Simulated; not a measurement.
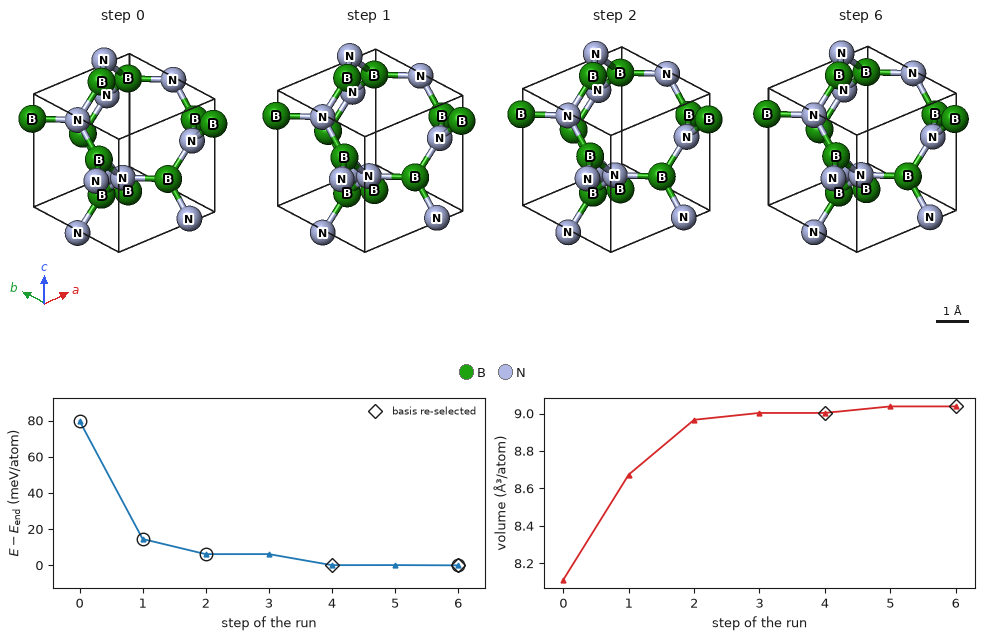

Frames of a relaxation of crystalline BN (a generated structure, set up in P4_132) (coarse preliminary run), marked on the history of the run. The picture is a ball-and-stick view of the cell of the calculation, seen from a free direction.

Computed with DFT PBE, scalar-relativistic, plane waves, PAW. Set-up: plane-wave cutoff 420 eV; k-point mesh 4 × 4 × 4; occupations gaussian; smearing width 0.1 eV; no spin polarisation; cell and atoms relaxed; force threshold 0.04 eV/Å; at most 70 steps.

> Describe the path.

The atoms keep their places relative to the cell (all moves are under 0.005 Å). The drawn cell changes as follows: a = b = c 4.019 → 4.166 Å (+3.7 %); the volume changes by +11.4 %. Some distances before and after: B–N 1.421 → 1.473 Å. The space group stays P4_132 (No. 213). The energy falls by 79.8 meV per atom in 4 accepted moves (6 points after the start). All forces vanish by symmetry, so only the cell relaxes. The pressure goes from 29.91 to 0.05 GPa. The SCF was repeated twice at an unchanged geometry on a basis and grid sized afresh for the cell, which shifted the energy by 6.1 meV per atom at most. Energy changes below include the shifts from bases selected anew. From step 0 to 1: volume +6.9 %, energy −65.3 meV per atom. From step 1 to 2: volume +3.4 %, energy −8.4 meV per atom. From step 2 to 6: volume +0.8 %, energy −6.2 meV per atom.

Timing: the PBE cell relaxation behind this (8 atoms in its input) took 13 s of wall time on one thread of Arm Neoverse V1, with a peak memory of 0.28 GiB. Launch command: `dft run input.yaml --threads 1 --pin off --max-ram 2560MiB --backend cpu --events-out ev --progress --plain --runs-dir out`. The host was shared with other jobs. The program was a development build.
